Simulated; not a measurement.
# Run report: Fe, single-point calculation

Fe (1 atom in the cell), computed with DFT, PBE, all-electron PAW with datasets made for the crystal, scalar-relativistic, spin-polarised.

It belongs to a series of runs on one base structure; here: volume scaled by 0.8, crystal datasets. Figures and captions count atoms from 1; the log counts them from 0 in places.

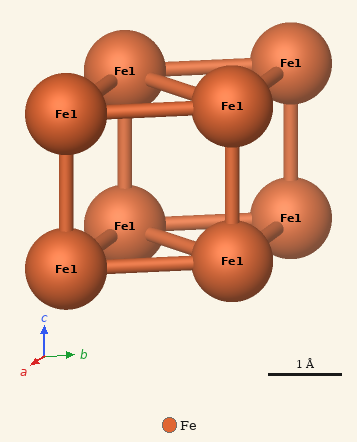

Fig. 1: The structure as given in the input (ball-and-stick view of the cell of the calculation, seen slightly off an axis; atoms are numbered from 1 in the order of the input). Near neighbours in the crystal (not all of them lie inside the picture): Fe has 8 Fe at 2.20 to 2.31 Å.

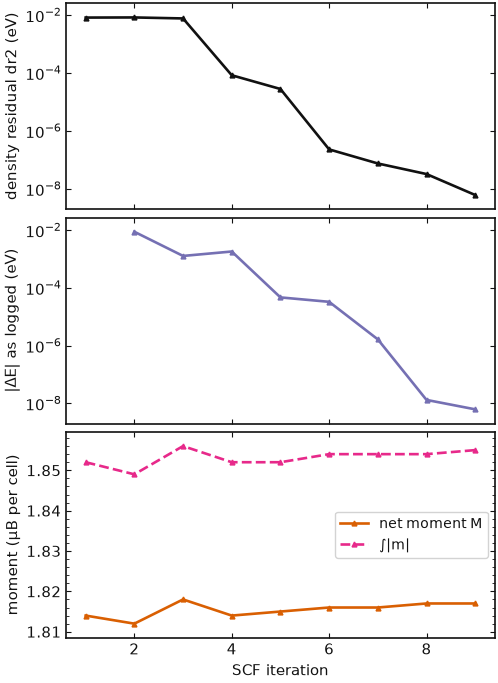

Fig. 2: Convergence of the self-consistent field: density residual dr2, size of the energy change and magnetic moment against the SCF iteration. The residual falls almost steadily, with no more than small rises. The net moment stays at 1.8 μB per cell.

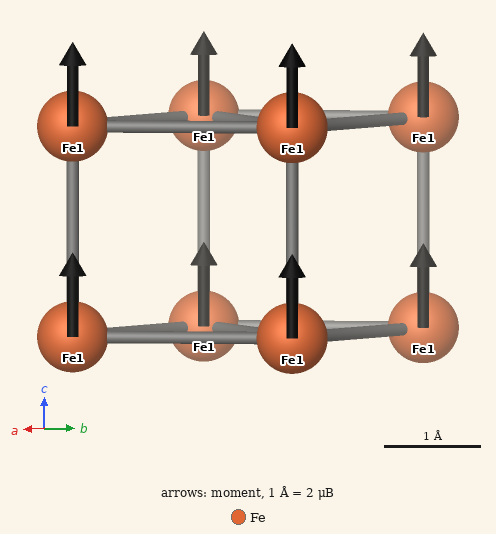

Fig. 3: Magnetic moments of the sites as black arrows (ball-and-stick view of the cell of the calculation, seen at an oblique angle; atoms are numbered from 1 in the order of the input); small moments hardly show. The run is collinear, so the axis drawn is arbitrary. Site moments: Fe1 (1.77 μB). They are counted near the atoms and needn't add up to the moment of the cell.

The input and output of the run follow.

Input file:
```yaml
crystal:
  lattice:
    - [2.3057350808, 0.0, 0.0]
    - [-1.1528675404, 1.9968251543, 0.0]
    - [0.0, 0.0, 2.202600379]
  atoms:
    - { symbol: Fe, position: [0.0, 0.0, 0.0], spin: 2.5 }
magnetization:
  spin_polarized: true
kpoints:
  mp_grid: { grid: [18, 18, 16] }
scf:
  occupations: { method: fermi_dirac, width: 0.08 }
hamiltonian:
  xc: pbe
  pseudopotentials: { kind: all_electron, datasets: crystal }
output:
  forces: true
  stress: true
  eigenvalues: true
```

Launch command:
```bash
dft run input.yaml --threads 1 --pin off --max-ram 3072MiB --backend cpu --events-out ev --progress --plain --runs-dir out
```

The program's output:
```
hamiltonian.pseudopotentials.datasets: crystal makes datasets for this crystal and solves the spheres of its atoms anew in each pass: cutoff 420.0 eV, the density's 1680.0 eV; recipe a29e215a6ded.33, for an error of 0.50 meV an atom under PBE, 0.5 meV for the cell; an energy difference from a run of another recipe may be off by several times the error for the cell, under r2SCAN by more, where some 0.1 meV an atom stays at smaller errors; Fe in spheres of 1.101 Å, 16 of its electrons in bands
Engine: dft, aarch64-unknown-linux-gnu
Pseudopotentials: kind: all_electron
Pseudopotential: Fe, paw, valence charge 16, recommended cutoff 420 eV (normal), crystal/all_electron/pbe/scalar/gaussian/Fe, Koelling and Harmon's equation, gaussian nucleus
Functional definition: PBE
  parameter kappa = 0.804
  parameter beta = 0.06672455060314922
  exchange = pbe_x(kappa = kappa, mu = beta*pi^2/3)
  correlation = pbe_c(beta = beta)
a search for the magnetic state begins, with frozen cores and fixed partial waves. It gives no result and prints no iterations
the search for the magnetic state of this step took 10 SCF iterations with frozen cores. It stayed in its first state, in which the spheres begin
Crystal: 1 atoms, lattice volume = 10.141 Å³
Basis set: ecut = 420 eV, 199 PW (Γ), exchange–correlation on 32×32×30 points (8 copies of the dense FFT grid, shifted against one another)
Bands: 14, of which v1, the nominal top of the filled ones, is band 8 counted from 1 (7 counted from 0)
Symmetry: 24 space group operations
Space group: P6/mmm (ITA 191), of the structure as read, at distance tolerance 2.2e-5 Å
Magnetic group: BNS 191.233 (UNI 1463), of the structure as read, at distance tolerance 2.2e-5 Å
k-points: 333 of 5184
Non-local potential: Fe, projectors of the file, l = 0: 2, l = 1: 2, l = 2: 2
PAW form: soft (Blöchl's): semilocal exchange-correlation on the pseudo side does not see the compensation charge
PAW one-centre angular grid: Fe, 590 points (default); XC on its mesh's 1863 points in the sphere
Initial density: read from a saved state, or passed on in memory by an earlier SCF of this step, an earlier step, the calling program or the single point that the run made first
Starting moments: Σ|m| = 2.5 μB on 1 of 1 site; this step starts from the density that it was given
Initial wavefunctions: pseudopotential atomic-orbital guess
Functional: x = pbe(κ = 0.804, μ = 0.2195149727645171), c = pbe(β = 0.06672455060314922)
iter 1 solved again at ethr=4.33e-5 eV; its pass at ethr=1.00e-1 eV (dr2=6.93e-3 eV) is discarded
SCF iter   1: F=—  HF=-34633.361631 eV  |F-HF|=—  |Δ(HF+E_count)|=         —  Δρ=1.22e-2 (↑1.22e-2 ↓5.97e-3)  dr2=8.32e-3  dr2_m=1.11e-3  M=1.814 μB ∫|m|=1.852 μB  β_m=0.30  ethr=4.33e-5  ⟨swp⟩=3.8  Hψ=57642  notcnv=0
preconditioner: auto → none  [metal: Δε(μ)=0.005 eV  Ē_g=16.585 eV  σ=0.080 eV  W_gap=0.02  n_scr=2 (ndim 8)  ℏωp=33.0 eV  f_vac=0.000  D(μ)=1.07/eV (n_scr^D=20)]
SCF iter   2: F=—  HF=-34633.352683 eV  |F-HF|=—  |Δ(HF+E_count)|=   8.95e-3  Δρ=1.05e-2 (↑1.05e-2 ↓5.27e-3)  dr2=8.41e-3  dr2_m=7.80e-4  M=1.812 μB ∫|m|=1.849 μB  β_m=0.54  ethr=4.33e-5  ⟨swp⟩=2.1  Hψ=15330  notcnv=0  defer=4
SCF iter   3: F=—  HF=-34633.351379 eV  |F-HF|=—  |Δ(HF+E_count)|=   1.30e-3  Δρ=6.22e-3 (↑6.22e-3 ↓4.05e-3)  dr2=7.77e-3  dr2_m=1.32e-4  M=1.818 μB ∫|m|=1.856 μB  β_m=0.43  ethr=4.33e-5  ⟨swp⟩=2.9  Hψ=17612  notcnv=0
iter 4 solved again at ethr=5.30e-7 eV; its pass at ethr=4.33e-5 eV (dr2=8.48e-5 eV) is discarded
SCF iter   4: F=—  HF=-34633.349533 eV  |F-HF|=—  |Δ(HF+E_count)|=   1.85e-3  Δρ=8.03e-4 (↑8.03e-4 ↓5.97e-4)  dr2=8.48e-5  dr2_m=1.82e-5  M=1.814 μB ∫|m|=1.852 μB  β_m=0.43  ethr=5.30e-7  ⟨swp⟩=2.0  Hψ=36126  notcnv=0  defer=1
SCF iter   5: F=—  HF=-34633.349580 eV  |F-HF|=—  |Δ(HF+E_count)|=   4.75e-5  Δρ=5.18e-4 (↑5.18e-4 ↓3.61e-4)  dr2=2.84e-5  dr2_m=8.84e-6  M=1.815 μB ∫|m|=1.852 μB  β_m=0.71  ethr=5.30e-7  ⟨swp⟩=2.0  Hψ=14955  notcnv=0
SCF iter   6: F=—  HF=-34633.349614 eV  |F-HF|=—  |Δ(HF+E_count)|=   3.34e-5  Δρ=1.49e-4 (↑1.49e-4 ↓1.01e-4)  dr2=2.33e-7  dr2_m=1.35e-6  M=1.816 μB ∫|m|=1.854 μB  β_m=0.86  ethr=1.77e-7  ⟨swp⟩=2.2  Hψ=15119  notcnv=0  defer=1
SCF iter   7: F=—  HF=-34633.349615 eV  |F-HF|=—  |Δ(HF+E_count)|=   1.67e-6  Δρ=4.70e-5 (↑4.70e-5 ↓3.34e-5)  dr2=7.61e-8  dr2_m=1.22e-7  M=1.816 μB ∫|m|=1.854 μB  β_m=0.93  ethr=1.46e-9  ⟨swp⟩=3.0  Hψ=18959  notcnv=0
SCF iter   8: F=—  HF=-34633.349615 eV  |F-HF|=—  |Δ(HF+E_count)|=   1.33e-8  Δρ=2.87e-5 (↑2.87e-5 ↓1.55e-5)  dr2=3.28e-8  dr2_m=3.30e-8  M=1.817 μB ∫|m|=1.854 μB  β_m=0.94  ethr=4.76e-10  ⟨swp⟩=2.6  Hψ=15882  notcnv=0
SCF iter   9: F=-34633.349615 eV  HF=-34633.349615 eV  |F-HF|=5.43e-9  |Δ(HF+E_count)|=   6.27e-9  Δρ=8.03e-6 (↑8.03e-6 ↓3.81e-6)  dr2=6.19e-9  dr2_m=1.28e-9  M=1.817 μB ∫|m|=1.855 μB  ethr=2.05e-10  ⟨swp⟩=2.2  Hψ=15150  notcnv=0
SCF 1 converged in 9 iterations: F = -34633.349618 eV  dr2 = 6.19e-9
  Residual-converged pass: ⟨swp⟩=2.8  Hψ=15420  notcnv=0  max |occ|·‖R‖ = 3.7e-6 eV (tolerance 3.7e-6 eV)  dr2=6.18e-9  dr2_m=1.27e-9  dr2_onsite=7.43e-9  max |Δocc| = 1.7e-8
  greatest PAW one-centre occupation: 1.000 electrons in one spin orbital (limit 2), on the Fe atom at site 0 (counted from 0), in its partial waves of l = 0
SCF converged after 9 iterations
Magnetization: 1.8167 μB (8.9084 up, 7.0916 down)
Absolute magnetization: 1.8546 μB (∫|ρ↑−ρ↓|)
Spin contamination: -0.0098 ħ² per cell (⟨S²⟩ above its minimum at these occupations)
Per-site moments (μB) at R_I (Å): [(1.7670827958733653, 0.9085726563375001)]
Free energy (F): -34633.349618 eV
Harris-Foulkes:  -34633.349618 eV  (|F-HF|=5.43e-9)
Internal energy: -34633.327291 eV  (E = F + TS)
E sigma→0 (E₀):  -34633.338454 eV
Entropy (-TS):   -0.022328 eV (-22.328 meV/atom)
Past the cutoff: the bands carry plane waves up to 1.75 times it, of which those up to 1.5 times it add -0.000435 eV an atom, each by itself; the spheres take 0.000242 eV an atom off the energy for waves past 1.75 times it
By the cutoff:   a pressure is off by up to 0.009 GPa (1.2 times the spheres' own share and the shells' term, over an atom's volume, and 0.004 GPa: a bound that held against runs at twice the plane waves)
Past the cutoffs: a stress includes 0.0017 GPa for waves and charges beyond them, in addition to the slope of what the spheres take
In the spheres:  the bands' charges fall short by 4.2e-7 e at most (sound up to 1e-3)
Fermi energy:    21.645777 eV
--- Per-component energies (eV) ---
  E_band       = -168.347179
  E_kinetic    = 240.995612
  E_local      = -1539.070453  (includes V_loc(G=0)·N_el)
  E_nonlocal   = -100.832509
  E_hartree    = 783.965325
  E_xc         = -70.352455
  E_vxc        = -91.786588  (∫ρ·V_xc dr)
  E_paw        = -35210.448951  (= ΣΔE_a)
  E_vpaw       = -3943.319593  (= ΣTr[D̂ρ^β])
  E_ewald      = -2435.323890
  E_smearing   = -0.022328  (= −TS)
  E_closure    = 3697.740031  (closes the sum)
  Σ components = -34633.349618   (vs F -34633.349618, Δ=0.00e0)
  The terms above E_closure are by the made datasets' own strengths, without shells solved beside the bands.
--- Forces (eV/Å), atoms counted from 1 ---
  atom   1  Fe     0.00000000     0.00000000     0.00000000
  max |Σ_I F_I| component: 1.64e-32 eV/Å
--- Stress (GPa, compression-positive) ---
       47.175682       0.000000       0.000000
        0.000000      47.175682       0.000000
        0.000000       0.000000      47.907466
  P = ⅓ Tr σ = 47.4196 GPa (474.196 kbar)
--- Band table (eV; the first three rows and the last of 666) ---
  k-point 0 ↑: bands = ["-66.5480", "-32.2311", "-32.1031", "-32.1031", "12.2942", "16.8674", "19.2092", "19.2092", "21.6179", "21.6179", "42.5172"]
  k-point 1 ↑: bands = ["-66.5432", "-32.2633", "-32.1004", "-32.1004", "12.4287", "16.9509", "19.2259", "19.2259", "21.5516", "21.5516", "41.1862"]
  k-point 2 ↑: bands = ["-66.5293", "-32.3548", "-32.0926", "-32.0926", "12.8208", "17.1951", "19.2735", "19.2735", "21.3660", "21.3660", "38.6845"]
  k-point 332 ↓: bands = ["-64.1380", "-30.6682", "-30.5991", "-30.5991", "18.7285", "18.7285", "20.9679", "20.9679", "24.2579", "33.4928", "35.8287"]
```

Key numbers:

```csv
quantity,value
outcome,converged
space group (tolerance 0.01 Å),P6/mmm (191)
electrons in bands,16
free energy,−34633.3496 eV
Fermi energy,21.646 eV
net moment of the cell,1.82 μB
integrated absolute moment,1.85 μB
pressure,47.42 GPa
largest force (length of the vector),under 0.001 eV/Å
hardware,"1 thread of Arm Neoverse V2, 24 GiB of memory available, shared host"
wall time,39 s
peak memory,0.79 GiB
```

Notes:

The cell is under a pressure of 47 GPa at this level, so it is not at its volume of zero pressure.
